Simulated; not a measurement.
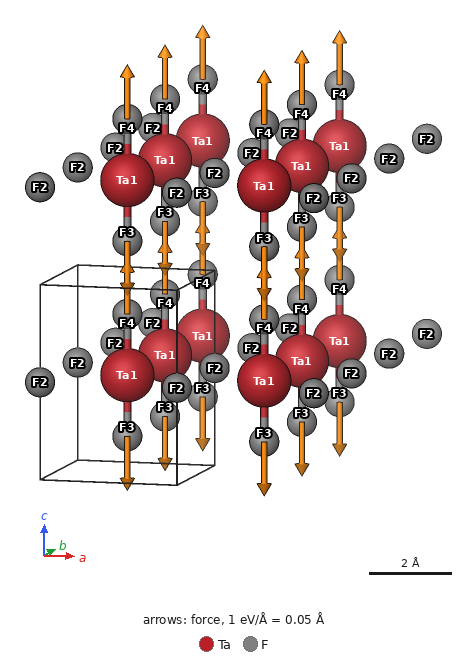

Starting geometry of crystalline TaF3 (a generated structure, set up in P4/mmm) (coarse preliminary run) with the computed forces as orange arrows. A ball-and-stick model of the cell of the calculation, repeated 2 × 3 × 2 with one cell outlined, seen slightly off an axis.

Computed with an electronic-structure code, DFT PBE, scalar-relativistic, plane waves, PAW.

Input
```yaml
crystal:
  lattice:
    - [3.46706537, 0.0, 0.0]
    - [0.0, 3.46706537, 0.0]
    - [0.0, 0.0, 4.81370978]
  atoms:
    - { symbol: Ta, position: [0.5, 0.5, 0.5] }
    - { symbol: F, position: [0.0, 0.0, 0.5] }
    - { symbol: F, position: [0.5, 0.5, 0.18660856] }
    - { symbol: F, position: [0.5, 0.5, 0.81339144] }
basis:
  ecutwfc: 420
kpoints:
  mp_grid: { grid: [6, 6, 4] }
hamiltonian:
  xc: pbe
scf:
  occupations: { method: gaussian, width: 0.1 }
  lower_state_search: "off"
output:
  forces: true
  stress: true
  eigenvalues: true
relax:
  adjacent_minimum: "off"
  f_tol: 0.04
  max_steps: 70
  cell: { stress_tol: 0.4 }
```

Launched with:
```bash
dft run input.yaml --threads 1 --pin off --max-ram 2560MiB --backend cpu --events-out ev --progress --plain --runs-dir out
```

What follows when this structure is relaxed?

It isn't relaxed: the largest force vector, on F atoms, is 27.12 eV/Å. Measured relative to the changing cell, the final displacements run against the starting forces (cosine between the two patterns −1.00). The energy falls by 10.495 eV per cell of the calculation in 14 accepted moves (18 points after the start). Largest force component: 27 eV/Å at the start, 0.015 eV/Å at the end. Pressure: 103.72 GPa at the start and 0.11 GPa at the end. At 4 points the geometry stayed and the basis and grid were re-selected for the new cell (energy shift of 0.412 eV per cell of the calculation at most each time). The largest moves relative to the cell, 0.28 Å, are those of F3 and F4. F3 goes along +c. Ta stays in place. The volume changes by +32.0 %, with a = b 3.467 → 3.343 Å (−3.6 %), c 4.814 → 6.832 Å (+41.9 %). Near-neighbour distances that change, for instance: Ta1–F3 1.509 → 1.866 Å, Ta1–Ta1 3.467 → 3.343 Å. The space group stays P4/mmm (No. 123).

Run time: the PBE cell relaxation behind this (4 atoms in its input) needed 25 s of wall time on one thread of Intel Xeon 6975P-C (Granite Rapids), with a peak memory of 0.38 GiB. The host was shared, so the time is rough. The program was a development build.
